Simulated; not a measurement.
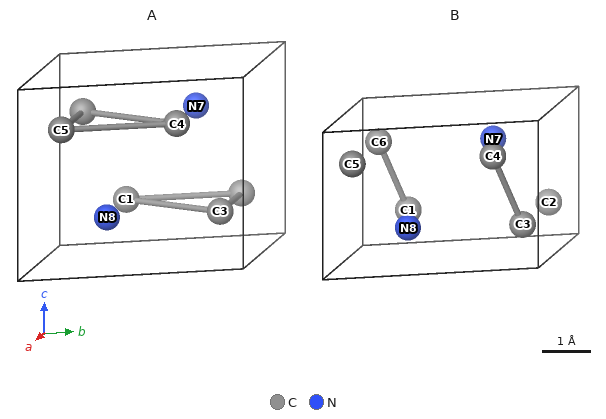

Two geometries of a crystal of C3N (a generated structure, set up in P6_3/mmc) (coarse preliminary run), drawn at one scale. One is the start of a relaxation, the other its converged end. A ball-and-stick model of the cell of the calculation, seen slightly off an axis.

Method: DFT PBE, scalar-relativistic, plane waves, PAW. Settings: plane-wave cutoff 420 eV; k-point mesh 6 × 6 × 4; occupations gaussian; smearing width 0.1 eV; no spin polarisation; cell and atoms relaxed; force threshold 0.04 eV/Å; at most 70 steps.

Question: Which of the two is the end point?

Answer: Structure B is the relaxed one. The largest moves relative to the cell, 0.39 Å, are those of C1, C2, C3, C4, C5 and C6. C6 goes along [−2 −1 0]. N stays in place. The drawn cell changes as follows: a = b 5.036 → 4.821 Å (−4.3 %), c 4.069 → 3.129 Å (−23.1 %); the volume changes by −29.5 %. Among the contacts that change: C1–C2 2.460 → 1.683 Å, C1–C5 2.481 → 1.842 Å, C1–C2 (another image) 2.577 → 3.138 Å. New near contacts form, among them: C1–C5 (2.48 → 1.84 Å), C1–C6 (2.48 → 1.84 Å), C2–C4 (2.48 → 1.84 Å), C2–C6 (2.48 → 1.84 Å). The space group stays P6_3/mmc (No. 194). Over 8 accepted moves (10 points after the start) the energy falls by 862 meV per atom. Largest force component: 0.32 eV/Å at the start, 0.014 eV/Å at the end. Pressure: −30.19 GPa at the start and −0.08 GPa at the end. The line search rejected the trial step at point 4 of the run, counted from 0. The SCF was repeated once at an unchanged geometry on a basis and grid sized afresh for the cell, which shifted the energy by 3.1 meV per atom at most.

Limits of the set-up: the k-point mesh may be coarse for a cell with partly filled bands; without a dispersion correction the spacing of layers or molecules that only dispersion holds together is unreliable.

Cost: a run of the PBE cell relaxation behind this (8 atoms in its input) took 14 s on one thread of AMD EPYC 9R45 (Zen 5), with a peak memory of 0.42 GiB. Launch command: `dft run input.yaml --threads 1 --pin off --max-ram 2560MiB --backend cpu --events-out ev --progress --plain --runs-dir out`. The host was shared, and the program was a development build.
